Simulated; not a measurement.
System: Ru (space group Im-3m).

How it was computed, with an electronic-structure code: plane-wave DFT, scalar-relativistic PAW made under PBE with cores redone for the functional, no dispersion; the given relaxed cell is scaled uniformly, energy at zero smearing counts from the unscaled cell, pressure at the given Fermi-Dirac smearing is positive in compression. All runs: no spin polarisation.

- wave cutoff: 420 eV
- smearing width: 0.1 eV

Settings that differ: revPBE: k mesh 16×16×16; LDA: k mesh 17×17×17; BLYP: k mesh 16×16×16; V(given) differs: revPBE 14.41 Å³/atom, LDA 13.51 Å³/atom, BLYP 14.96 Å³/atom.

Predict the energy change per atom against V/V(given), with one curve for each functional. The cases: revPBE; LDA; BLYP.

The fitted equilibrium volumes, smallest first, are LDA 13.49, revPBE 14.38, BLYP 14.93 Å³/atom. The fitted bulk moduli, smallest first, are BLYP 240, revPBE 269, LDA 331 GPa.

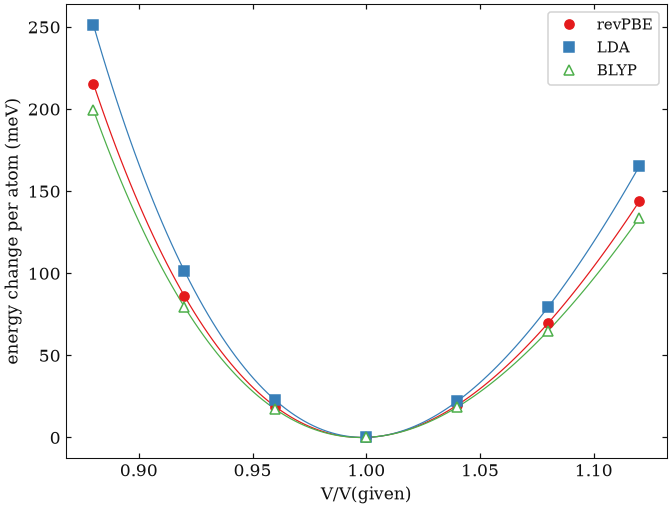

Run times: 21 timed runs behind this took 0.72 to 1.3 s of wall time each (median 0.94 s), on 2 threads of Arm Neoverse V1 (where recorded). Some hosts were shared with other jobs. The program was a development build.
